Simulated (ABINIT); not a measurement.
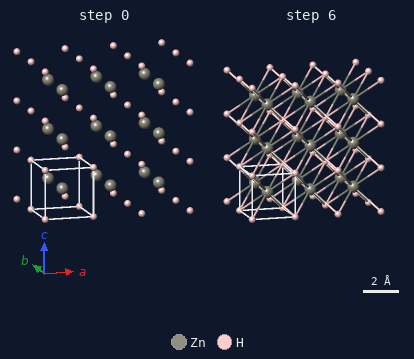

The structure of a crystal of ZnH (a generated structure, set up in Pm-3m) before (left) and after (right) a relaxation, at one scale.

The picture is a ball-and-stick view of the cell of the calculation, repeated 3 × 2 × 3 with one cell outlined, seen slightly off an axis.

The run lets cell and atoms move.

All numbers below come from ABINIT 10.8.3, Kohn-Sham DFT of a periodic cell, LDA-Teter, JTH PAW LDA v2.0.

Input
```
pp_dirpath "./"
pseudos "Zn.LDA_PW-JTH.xml, H.LDA_PW-JTH.xml"

acell 2.94801708 2.94801708 2.94801708 Angstrom
rprim
     1.0000000000     0.0000000000     0.0000000000
     0.0000000000     1.0000000000     0.0000000000
     0.0000000000     0.0000000000     1.0000000000
ntypat 2
znucl 30 1
natom 2
typat 1 2
chkprim 0
chksymtnons 0
tolsym 1.0e-6
xred
            1/2            1/2            1/2
            0.0            0.0            0.0

ecut 680.284656 eV
pawecutdg 47.0
ecutsm 0.5

kptopt 1
ngkpt 7 7 7
nshiftk 1
shiftk 0.0 0.0 0.0

ixc 1

nband 11
occopt 3
tsmear 0.05 eV

nstep 80
tolvrs 1.0e-10

iomode 3
prteig 0
prtebands 0
prtwf 0
prtden 0

ionmov 2
optcell 2
ntime 50
tolmxf 2.0e-5
dilatmx 1.08
```

Launched with:
```bash
abinit run.abi > log 2>&1
```

### Summarise the run.

After 6 geometry steps the energy has fallen by 0.449 eV per cell of the calculation. All forces vanish by symmetry, so only the cell relaxes. The pressure goes from −13.92 to 0.00 GPa. No atom moves by more than 0.005 Å relative to the cell. The drawn cell changes as follows: a = b = c 2.948 → 2.622 Å (−11.1 %); the volume changes by −29.6 %. Near-neighbour distances that change, for instance: H–Zn 2.553 → 2.271 Å. The space group stays Pm-3m (No. 221).

Limits of the set-up: without a dispersion correction the spacing of layers or molecules that only dispersion holds together is unreliable.

Time and hardware: the LDA-Teter cell relaxation behind this (2 atoms in its input) took 64 s (wall time) on one thread of Intel Xeon 6975P-C (Granite Rapids). The host was shared, so the time is rough.
